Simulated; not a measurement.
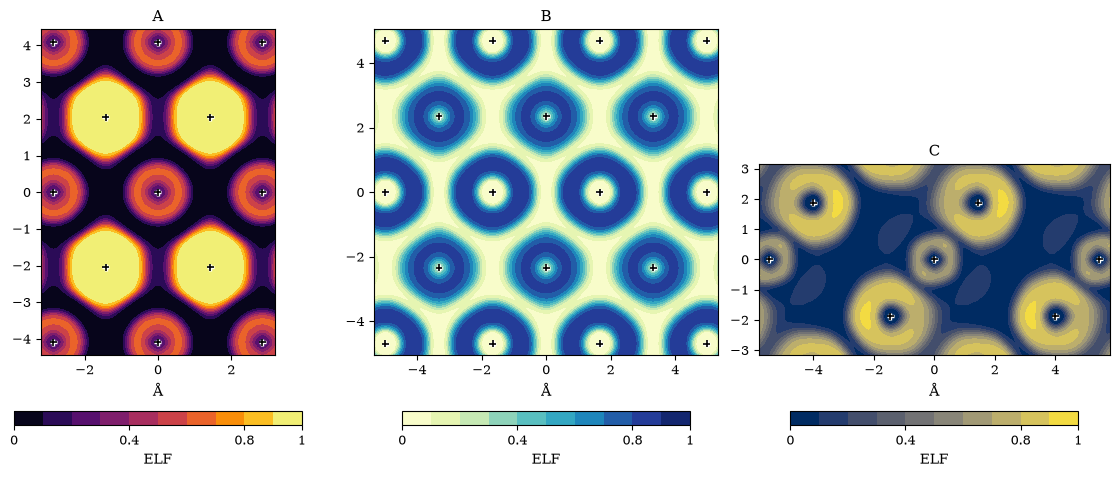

The electron localisation function of 3 systems, each on a plane through atoms (crosses mark nuclei in the plane).

All numbers below come from DFT, HSE06, plane waves, PAW.

System 1: BaO, the (110) plane of the conventional cell. Space group Pm-3m; started from the CsCl prototype, which need not be the ambient phase.

```
Ba O
1.0
     3.31891    0.00000    0.00000
     0.00000    3.31891    0.00000
     0.00000    0.00000    3.31891
Ba O
1 1
Cartesian
  0.0000 0.0000 0.0000
  1.6595 1.6595 1.6595
```

System 2: NaH, the (011̄) plane of the conventional cell. Space group P4/mmm; started from the CsCl prototype, which need not be the ambient phase; changed on purpose from its base cell (biaxial xy strain -2.9%).

```
CELL_PARAMETERS angstrom
2.84852 0.00000 0.00000
0.00000 2.84852 0.00000
0.00000 0.00000 2.93239
ATOMIC_POSITIONS crystal
Na 0.00000 0.00000 0.00000
H 0.50000 0.50000 0.50000
```

System 3: TiS2, the (110) plane of the conventional cell. Space group P-3m1; started from the 1T (CdI2) bulk prototype, which need not be the ambient phase; changed on purpose from its base cell (hydrostatic strain -5.0%); computed pressure about 10 GPa in this cell; computed without spin polarisation.

```
Ti S
1.0
     3.24007    0.00000    0.00000
    -1.62004    2.80598    0.00000
     0.00000    0.00000    5.45178
Ti S
1 2
Direct
  0.00000 0.00000 0.00000
  0.33333 0.66667 0.26693
  0.66667 0.33333 0.73307
```

**Which map belongs to which system?**

Panel A is system 2, NaH: the plane holds Na and H. Na–H (2.49 Å): the ELF climbs to about 1 towards the hydrogen: a hydride-like H with a filled shell, bound largely ionically. Panel B is system 1, BaO: the plane holds Ba and O. Ba–O (2.87 Å): the ELF is about 0.10 at the midpoint: an ionic contact with no shared pair. Panel C is system 3, TiS2: the plane holds Ti and S. Ti–S (2.37 Å): the ELF peaks at about 0.85 in the valence shell of S, 0.8 Å from its nucleus, and is about 0.50 at the midpoint.

Cost: 3 timed runs behind this (HSE06 single point; inputs of 2 to 3 atoms) took 33 s to 3.5 min of wall time each, on 2 to 4 threads (processor not recorded). Launch command of the longest: `dft run input.yaml --threads 2 --pin off --max-ram 2211MiB --backend cpu --events-out ev --progress --plain --runs-dir out`. The program was a development build.
